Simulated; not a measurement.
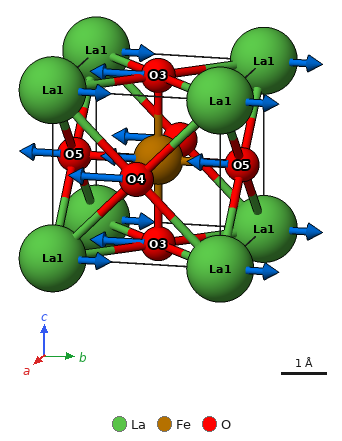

The lowest optical mode of solid LaFeO3 (a generated structure), space group Pm-3m (No. 221), at the zone centre. The blue arrows are the displacements of the atoms (eigenvector over the root of the mass), of arbitrary overall length and sign. The picture is a ball-and-stick view of the cell of the calculation, seen slightly off an axis.

The calculation used DFT PBE, scalar-relativistic, plane waves, PAW.

The input:
```yaml
crystal:
  lattice:
    - [3.8649748658, 0.0, 0.0]
    - [0.0, 3.8649748658, 0.0]
    - [0.0, 0.0, 3.8649748658]
  atoms:
    - { symbol: La, position: [0.0, 0.0, 0.0] }
    - { symbol: Fe, position: [0.5, 0.5, 0.5], spin: 2.72 }
    - { symbol: O, position: [0.5, 0.5, 0.0] }
    - { symbol: O, position: [0.0, 0.5, 0.5] }
    - { symbol: O, position: [0.5, 0.0, 0.5] }
basis:
  ecutwfc: 420
kpoints:
  mp_grid: { grid: [10, 10, 10] }
hamiltonian:
  xc: pbe
scf:
  occupations: { method: gaussian, width: 0.2 }
output:
  eigenvalues: true
  populations: true
magnetization:
  spin_polarized: true
phonons:
  method: dfpt
  eigenvectors: true
```

Run as
```bash
dft run input.yaml --threads 1 --pin off --max-ram 2560MiB --backend cpu --events-out ev --progress --plain --runs-dir out
```

The frequencies depend somewhat on the k-mesh and the smearing.

Q: Is the structure stable against all modes at this point?

A: Yes: this softest mode has a real frequency, and so have all others here. That speaks for this wave vector alone: the rest of the zone isn't judged here. This is the T₁u mode (triply degenerate; one member of the set is drawn) at 85 cm⁻¹, the lowest optical level, infrared-active by symmetry. All motion is along b; the kinetic energy is shared as La 42 %, O 35 %, Fe 23 %. In this calculation the crystal has no gap, so free carriers would screen its infrared response.

Timing: the PBE phonon run behind this needed 10 min on one thread of Arm Neoverse V2, with a peak memory of 1.7 GiB. The host was shared, so the time is rough. The program was a development build.
